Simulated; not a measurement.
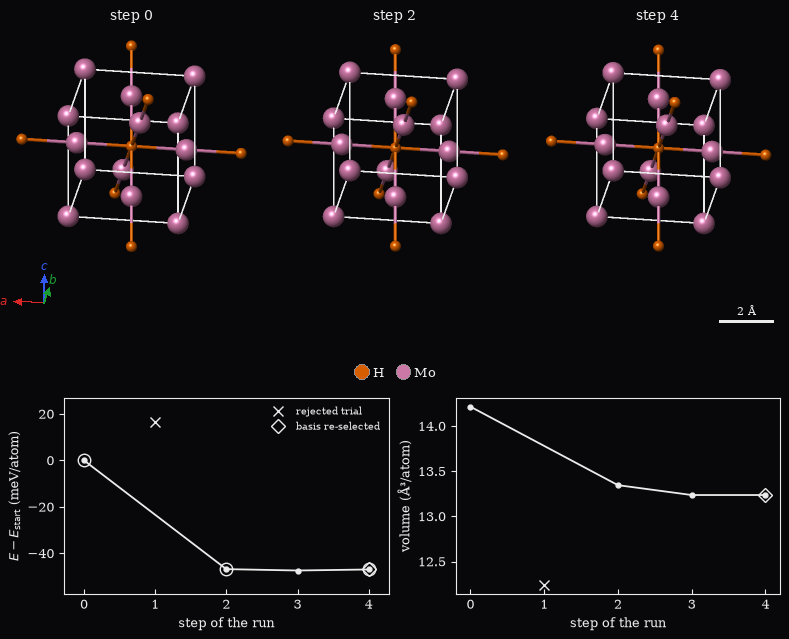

Frames of a relaxation of a crystal of Mo₄H (a generated structure, set up in Pm-3m) (coarse preliminary run), marked on the history of the run. Style: ball-and-stick. Shown: the cell of the calculation, from a free direction.

Level of theory: DFT PBE, scalar-relativistic, plane waves, PAW.

Input file:
```yaml
crystal:
  lattice:
    - [4.14227352, 0.0, 0.0]
    - [0.0, 4.14227352, 0.0]
    - [0.0, 0.0, 4.14227352]
  atoms:
    - { symbol: H, position: [0.5, 0.5, 0.5] }
    - { symbol: Mo, position: [0.0, 0.5, 0.5] }
    - { symbol: Mo, position: [0.5, 0.5, 0.0] }
    - { symbol: Mo, position: [0.5, 0.0, 0.5] }
    - { symbol: Mo, position: [0.0, 0.0, 0.0] }
basis:
  ecutwfc: 420
kpoints:
  mp_grid: { grid: [4, 4, 4] }
hamiltonian:
  xc: pbe
scf:
  occupations: { method: gaussian, width: 0.1 }
  lower_state_search: "off"
output:
  forces: true
  stress: true
  eigenvalues: true
relax:
  adjacent_minimum: "off"
  f_tol: 0.04
  max_steps: 70
  cell: { stress_tol: 0.4 }
```

Launched with:
```bash
dft run input.yaml --threads 1 --pin off --max-ram 2048MiB --backend cpu --events-out ev --progress --plain --runs-dir out
```

> Describe the path.

The atoms keep their places relative to the cell (all moves are under 0.005 Å). Cell: a = b = c 4.142 → 4.045 Å (−2.3 %). Volume −6.9 %. Among the contacts that change: Mo2–Mo3 2.929 → 2.860 Å, H1–Mo2 2.071 → 2.022 Å. The space group stays Pm-3m (No. 221). Over 2 accepted moves (4 points after the start) the energy falls by 46.9 meV per atom. All forces vanish by symmetry, so only the cell relaxes. The pressure goes from −14.68 to 0.18 GPa. The line search rejected the trial step at point 1 of the run, counted from 0. At 1 point the geometry stayed and the basis and grid were re-selected for the new cell (energy shift of 0.4 meV per atom at most each time). Cost: 7.5 s on 1 thread of Arm Neoverse V2, on a shared host, peak memory 0.31 GiB. Energy changes below include the shifts from bases selected anew. From step 0 to 2: volume −6.1 %, energy −46.8 meV per atom. From step 2 to 4: volume −0.8 %, energy −0.1 meV per atom.

| step | E − E(0), meV/atom | pressure, GPa | volume, Å³/atom | note |
| --- | --- | --- | --- | --- |
| 0 | 0.00 | -14.68 | 14.215 |  |
| 1 | 16.71 | 21.78 | 12.236 | rejected |
| 2 | -46.80 | -1.75 | 13.346 |  |
| 3 | -47.39 | 0.18 | 13.237 |  |
| 4 | -46.95 | 0.18 | 13.237 | same geometry, new basis |

Limits of the set-up: the k-point mesh may be coarse for a cell with partly filled bands.
